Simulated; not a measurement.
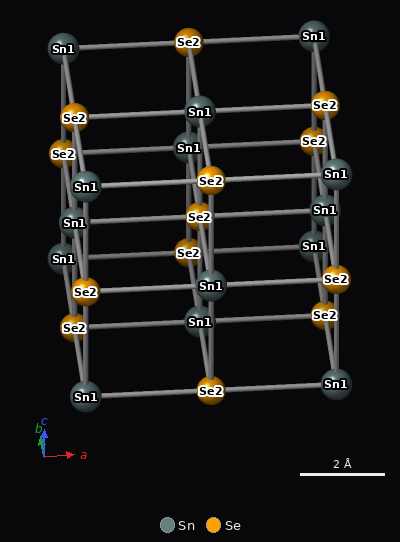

Figure 1. The structure as given in the input (ball-and-stick view of the cell 4 times as large as that of the calculation, set on its symmetry axes, seen at an oblique angle; atoms are numbered from 1 in the order of the input). An atom can appear more than once, as a periodic image. Near neighbours in the periodic cell (some may lie outside the picture): Sn has 6 Se at 3.03 Å; Se has 6 Sn at 3.03 Å.

## SnSe: one change and its effect

System: SnSe (Fm-3m, 2 atoms in the cell).
Method of the first run: DFT, LDA, plane waves, PAW, no spin polarisation.

The structure was built on a prototype by a generator. The geometry comes from this level: PBE. Text and figures count atoms from 1; the logs count them from 0 in places.

Input, the first run:
```yaml
crystal:
  lattice:
    - [0.0, 3.0281454333, 3.0281454333]
    - [3.0281454333, 0.0, 3.0281454333]
    - [3.0281454333, 3.0281454333, 0.0]
  atoms:
    - { symbol: Sn, position: [0.0, 0.0, 0.0] }
    - { symbol: Se, position: [0.5, 0.5, 0.5] }
kpoints:
  mp_grid: { grid: [6, 6, 6] }
hamiltonian:
  xc: lda
scf:
  occupations: { method: fermi_dirac, width: 0.02 }
relax:
  f_tol: 0.005
  cell: {}
```

Launched with:
```bash
dft run input.yaml --threads 2 --pin off --max-ram 2211MiB --backend cpu --events-out ev --progress --plain --runs-dir out
```

Hardware: 2 threads of Arm Neoverse N1, 24 GiB of memory available, shared host.

Output, shortened to warnings, some set-up lines, iterations and results (the first run):
```
Basis set: ecut = 420 eV, 1067 PW (Γ)
Symmetry: 48 space group operations
k-points: 16 of 216
Initial density: superposition of atomic densities (neutral atoms: chi_scale 0, normalization atom), corrected by the library's trained network
[...]
SCF iter   1: F=—  HF=-11263.620431 eV  |F-HF|=—  |Δ(HF+E_count)|=         —  Δρ=4.96e-3  dr2=9.48e-3  ethr=1.77e-3  ⟨swp⟩=6.1  Hψ=1481  notcnv=0
SCF iter   2: F=—  HF=-11263.614967 eV  |F-HF|=—  |Δ(HF+E_count)|=   5.46e-3  Δρ=2.17e-3  dr2=1.25e-3  ethr=3.16e-5  ⟨swp⟩=3.0  Hψ=655  notcnv=0
SCF iter   3: F=—  HF=-11263.614627 eV  |F-HF|=—  |Δ(HF+E_count)|=   3.40e-4  Δρ=6.23e-4  dr2=4.13e-4  ethr=4.18e-6  ⟨swp⟩=2.0  Hψ=528  notcnv=0
SCF iter   4: F=—  HF=-11263.614497 eV  |F-HF|=—  |Δ(HF+E_count)|=   1.30e-4  Δρ=2.20e-4  dr2=1.21e-5  ethr=1.38e-6  ⟨swp⟩=2.8  Hψ=539  notcnv=0
SCF iter   5: F=—  HF=-11263.614495 eV  |F-HF|=—  |Δ(HF+E_count)|=   2.26e-6  Δρ=2.57e-5  dr2=3.53e-7  ethr=4.04e-8  ⟨swp⟩=2.5  Hψ=526  notcnv=0
[... 30 lines ...]
SCF iter   4: F=—  HF=-11263.684819 eV  |F-HF|=—  |Δ(HF+E_count)|=   8.55e-9  Δρ=1.06e-6  dr2=2.24e-10  ethr=2.38e-11  ⟨swp⟩=2.6  Hψ=526  notcnv=0
SCF iter   5: F=-11263.684819 eV  HF=-11263.684819 eV  |F-HF|=3.64e-12  |Δ(HF+E_count)|=  4.37e-11  Δρ=4.49e-8  dr2=8.96e-13  ethr=1.00e-12  ⟨swp⟩=2.0  Hψ=343  notcnv=0
SCF iter   6: F=-11263.684819 eV  HF=-11263.684819 eV  |F-HF|=3.64e-12  |Δ(HF+E_count)|=    0.00e0  Δρ=1.51e-8  dr2=3.92e-14  ethr=1.00e-12  ⟨swp⟩=4.0  Hψ=1220  notcnv=0
SCF 5 converged in 6 iterations: F = -11263.684819 eV  dr2 = 3.92e-14
relax step   5: F+E_penalty+E_count = -11263.68481919 eV  Δ(F+E_penalty+E_count) = +7.656e-4 eV  max|allowed force component| = 4.733e-30 eV/Å  Δτ_max = 0.0000 Å  P = -0.030 …
basis re-selected at this cell: Δ(F+E_penalty+E_count) = +7.656e-4 eV, ΔP = -0.006 GPa vs the last step (what re-selecting the basis moved, of the pressure what is left beyond the Pulay correction that the steps carried, after the strain that the cell walked since its last selection, with what the …
SCF converged after 6 iterations
Free energy (F): -11263.684819 eV
Harris-Foulkes:  -11263.684819 eV  (|F-HF|=3.64e-12)
Internal energy: -11263.684819 eV  (E = F + TS)
E sigma→0 (E₀):  -11263.684819 eV
Fermi energy:    10.094134 eV
--- Per-component energies (eV) ---
  E_band       = -460.295649
  E_kinetic    = 306.394773
  E_local      = -3222.305568  (includes V_loc(G=0)·N_el)
  E_nonlocal   = -617.425776
  E_hartree    = 1704.023947
  E_xc         = -484.101562
  E_vxc        = -198.679687  (∫ρ·V_xc dr)
  E_paw        = -5818.544771  (= ΣΔE_a)
  E_vpaw       = -136.326700  (= ΣTr[D̂ρ^β])
  E_aug_tail   = -0.000592  (compensation charges beyond the density's cutoff)
  E_ewald      = -3134.367529
  E_core_change = 2.642261  (= ΣΔE_core)
  E_smearing   = -0.000000  (= −TS)
  E_closure    = 0.000000  (closes the sum)
  Σ components = -11263.684819   (vs F -11263.684819, Δ=0.00e0)
--- Forces (eV/Å), atoms counted from 1 ---
  atom   1  Sn    -0.00000000     0.00000000    -0.00000000
  atom   2  Se     0.00000000    -0.00000000    -0.00000000
  max |Σ_I F_I| component: 6.31e-30 eV/Å
--- Stress (GPa, compression-positive) ---
       -0.030399      -0.000000      -0.000000
       -0.000000      -0.030399      -0.000000
       -0.000000      -0.000000      -0.030399
  P = ⅓ Tr σ = -0.0304 GPa (-0.304 kbar)
--- Relaxed structure (4 steps of the walk, 4 accepted, 1 SCFs on fresh bases) ---
  F+E_penalty+E_count = -11263.68481919 eV   max|allowed force component| = 4.733e-30 eV/Å   (the final SCF, on the basis selected at the relaxed cell)
  cell:  # Å, volume = 50.8697 Å³
    - [-8.91690105756728e-34, 2.94087458914444, 2.94087458914444]
    - [2.94087458914444, -7.64305804934338e-35, 2.94087458914444]
    - [2.94087458914444, 2.94087458914444, 1.5795653301976327e-33]
  atoms:
    - { symbol: Sn, position: [1.0600162083851233e-35, -1.325020260478512e-35, -1.325020260483332e-35] }
    - { symbol: Se, position: [0.5, 0.5, 0.5] }
```

The second run used a changed input.

The two runs side by side:

| quantity | the first run | the second run |
| --- | --- | --- |
| outcome | converged | converged |
| free energy per atom (eV) | −5631.8424 | −5687.4431 |
| pressure (GPa) | −0.03 | −0.01 |
| volume per atom (Å³) | 25.43 | 26.11 |
| largest force (eV/Å) | 0.000 | 0.000 |
| SCF iterations | 30 | 30 |
| irreducible k-points | 16 | 16 |
| wall time (shared host) | 4.4 s | 4.7 s |

Which change of the input explains these differences?

The change (lines with − go, lines with + come):
```diff
-  xc: lda
+  xc: pbesol
```

The total energies belong to different methods, so their difference says nothing on which is more stable or more accurate. The volume per atom goes from 25.43 to 26.11 Å³. The functional changes from LDA to PBEsol. The number of SCF iterations is the same.

Output, shortened to warnings, some set-up lines, iterations and results (the second run):
```
Basis set: ecut = 420 eV, 1067 PW (Γ), exchange–correlation on 60×60×60 points (8 copies of the dense FFT grid, shifted against one another)
Symmetry: 48 space group operations
k-points: 16 of 216
Initial density: superposition of atomic densities (neutral atoms: chi_scale 0, normalization atom), corrected by the library's trained network
[...]
SCF iter   1: F=—  HF=-11374.856970 eV  |F-HF|=—  |Δ(HF+E_count)|=         —  Δρ=3.08e-3  dr2=9.57e-3  ethr=1.77e-3  ⟨swp⟩=6.2  Hψ=1495  notcnv=0
SCF iter   2: F=—  HF=-11374.852772 eV  |F-HF|=—  |Δ(HF+E_count)|=   4.20e-3  Δρ=1.24e-3  dr2=1.08e-3  ethr=3.19e-5  ⟨swp⟩=2.3  Hψ=579  notcnv=0
SCF iter   3: F=—  HF=-11374.852415 eV  |F-HF|=—  |Δ(HF+E_count)|=   3.57e-4  Δρ=4.04e-4  dr2=9.64e-5  ethr=3.59e-6  ⟨swp⟩=2.8  Hψ=596  notcnv=0
SCF iter   4: F=—  HF=-11374.852418 eV  |F-HF|=—  |Δ(HF+E_count)|=   3.23e-6  Δρ=1.66e-4  dr2=1.03e-5  ethr=3.21e-7  ⟨swp⟩=2.3  Hψ=431  notcnv=0
SCF iter   5: F=—  HF=-11374.852422 eV  |F-HF|=—  |Δ(HF+E_count)|=   4.40e-6  Δρ=2.24e-5  dr2=2.38e-7  ethr=3.43e-8  ⟨swp⟩=2.7  Hψ=532  notcnv=0
[... 30 lines ...]
SCF iter   4: F=—  HF=-11374.886124 eV  |F-HF|=—  |Δ(HF+E_count)|=   9.15e-9  Δρ=7.62e-7  dr2=1.17e-10  ethr=1.15e-11  ⟨swp⟩=2.4  Hψ=509  notcnv=0
SCF iter   5: F=-11374.886124 eV  HF=-11374.886124 eV  |F-HF|=0.00e0  |Δ(HF+E_count)|=  6.73e-11  Δρ=2.80e-8  dr2=3.51e-13  ethr=1.00e-12  ⟨swp⟩=1.2  Hψ=326  notcnv=0
SCF iter   6: F=-11374.886124 eV  HF=-11374.886124 eV  |F-HF|=1.82e-12  |Δ(HF+E_count)|=    0.00e0  Δρ=7.37e-9  dr2=1.27e-14  ethr=1.00e-12  ⟨swp⟩=4.0  Hψ=1216  notcnv=0
SCF 5 converged in 6 iterations: F = -11374.886124 eV  dr2 = 1.27e-14
relax step   5: F+E_penalty+E_count = -11374.88612417 eV  Δ(F+E_penalty+E_count) = +5.187e-4 eV  max|allowed force component| = 6.672e-30 eV/Å  Δτ_max = 0.0000 Å  P = -0.009 …
basis re-selected at this cell: Δ(F+E_penalty+E_count) = +5.187e-4 eV, ΔP = -0.002 GPa vs the last step (what re-selecting the basis moved, of the pressure what is left beyond the Pulay correction that the steps carried, after the strain that the cell walked since its last selection, with what the …
SCF converged after 6 iterations
Free energy (F): -11374.886124 eV
Harris-Foulkes:  -11374.886124 eV  (|F-HF|=1.82e-12)
Internal energy: -11374.886124 eV  (E = F + TS)
E sigma→0 (E₀):  -11374.886124 eV
Fermi energy:    9.875481 eV
--- Per-component energies (eV) ---
  E_band       = -464.276557
  E_kinetic    = 304.214200
  E_local      = -3255.344838  (includes V_loc(G=0)·N_el)
  E_nonlocal   = -623.492205
  E_hartree    = 1718.941922
  E_xc         = -483.629512
  E_vxc        = -195.990956  (∫ρ·V_xc dr)
  E_paw        = -5929.616857  (= ΣΔE_a)
  E_vpaw       = -131.546030  (= ΣTr[D̂ρ^β])
  E_aug_tail   = -0.000573  (compensation charges beyond the density's cutoff)
  E_ewald      = -3107.251552
  E_core_change = 1.293290  (= ΣΔE_core)
  E_smearing   = -0.000000  (= −TS)
  E_closure    = 0.000000  (closes the sum)
  Σ components = -11374.886124   (vs F -11374.886124, Δ=0.00e0)
--- Forces (eV/Å), atoms counted from 1 ---
  atom   1  Sn    -0.00000000     0.00000000    -0.00000000
  atom   2  Se     0.00000000    -0.00000000    -0.00000000
  max |Σ_I F_I| component: 1.09e-29 eV/Å
--- Stress (GPa, compression-positive) ---
       -0.008824      -0.000000      -0.000000
       -0.000000      -0.008824       0.000000
       -0.000000       0.000000      -0.008824
  P = ⅓ Tr σ = -0.0088 GPa (-0.088 kbar)
--- Relaxed structure (4 steps of the walk, 4 accepted, 1 SCFs on fresh bases) ---
  F+E_penalty+E_count = -11374.88612417 eV   max|allowed force component| = 6.672e-30 eV/Å   (the final SCF, on the basis selected at the relaxed cell)
  cell:  # Å, volume = 52.2132 Å³
    - [-4.58583482960603e-34, 2.966538648555596, 2.966538648555596]
    - [2.966538648555596, -7.390116208865816e-34, 2.966538648555596]
    - [2.966538648555596, 2.966538648555596, -9.046112119556884e-34]
  atoms:
    - { symbol: Sn, position: [1.4575222865307803e-35, -1.1262672214102787e-35, -2.8487935600371286e-35] }
    - { symbol: Se, position: [0.5, 0.5, 0.5] }
```
